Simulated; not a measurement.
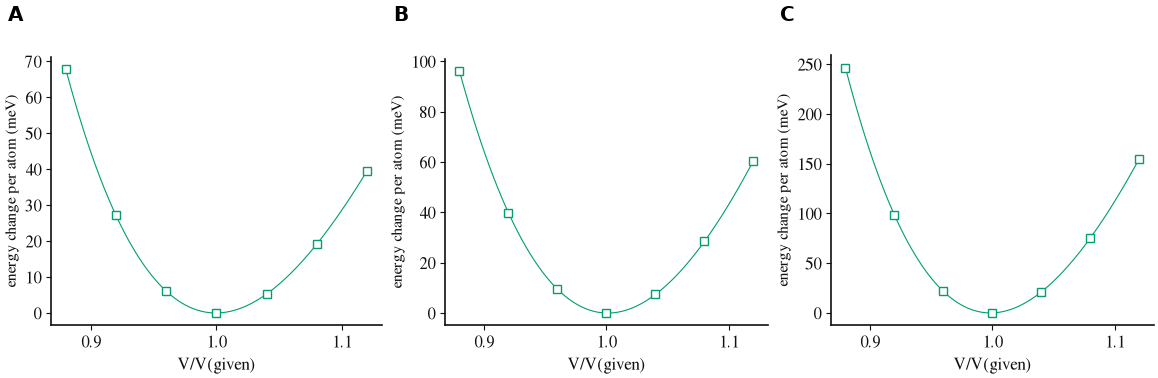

Each panel shows the energy change per atom against V/V(given) for one of these solids: Cd, P6/mmm (No. 191), 21.6 Å³/atom; Pt, P6_3/mmc (No. 194), 15.1 Å³/atom; Se, P6_3/mmc (No. 194), 21.5 Å³/atom.

Computed with an electronic-structure code: plane-wave DFT, scalar-relativistic PAW made under PBE with cores redone for the functional, no dispersion; the given relaxed cell is scaled uniformly, energy at zero smearing counts from the unscaled cell, pressure at the given Fermi-Dirac smearing is positive in compression. Level: PBEsol, no spin polarisation.

Question: Which panel belongs to which solid?

Answer: A is Cd (energy change per atom from 0.00 meV to 67.86 meV, V0 21.58 Å³/atom, B0 52.6 GPa); B is Se (energy change per atom from 0.00 meV to 96.23 meV, V0 21.48 Å³/atom, B0 78.1 GPa); C is Pt (energy change per atom from 0 meV to 247 meV, V0 15.07 Å³/atom, B0 285 GPa).

Cost: 21 timed runs behind this (PBEsol equation of state; inputs of 3 to 4 atoms) took 2.2 to 9.8 s of wall time each (median 4.4 s), on 2 threads of Arm Neoverse N1 (where recorded). Some hosts were shared, so the times are rough. The program was a development build.
